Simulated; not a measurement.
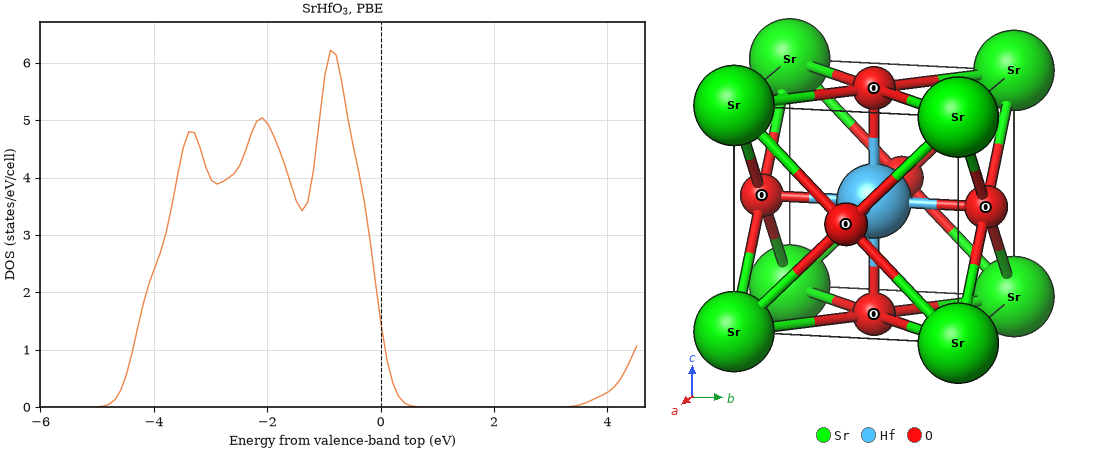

Density of states, beside the structure. Energies are counted from the top of the valence band. The DOS curve is built from the levels of the k mesh with Gaussians 0.55 eV wide, which also blur the band edges; ripples of that width can come from the mesh.

Calculation on cubic perovskite-type SrHfO₃, space group Pm-3m (No. 221), 5 atoms in the cell, relaxed with r2SCAN; cubic a = 4.118 Å.

PBE, built-in PAW set, no spin polarisation, no spin-orbit coupling, 6×6×6 k mesh, 420 eV cutoff, Fermi-Dirac smearing of 0.02 eV.

Is there a gap at the Fermi level, and how wide?

There is a gap; over the k points computed it is 3.82 eV (indirect; the smallest direct gap on the k mesh is 4.01 eV).

Where is the tallest peak of the filled states in the window?

Within the window shown, the tallest peak of the filled states lies 0.9 eV under the valence-band top, at about 6.2 states per eV and cell.

Spin-orbit coupling is left out, which matters for Hf. LDA, GGA and most meta-GGA functionals understate gaps. The cell is at 4 GPa in this functional. SrHfO3 is cubic only at high temperature; at room temperature it is distorted.

Timing: the PBE band structure behind this (5 atoms in its input) took 2.3 s of wall time on 2 threads of AMD EPYC 7R13 (Zen 3). The command was `dft run input.yaml --threads 2 --pin off --max-ram 20275MiB --backend cpu --events-out ev --progress --plain --runs-dir out`. The host was shared with other jobs. The program was a development build.
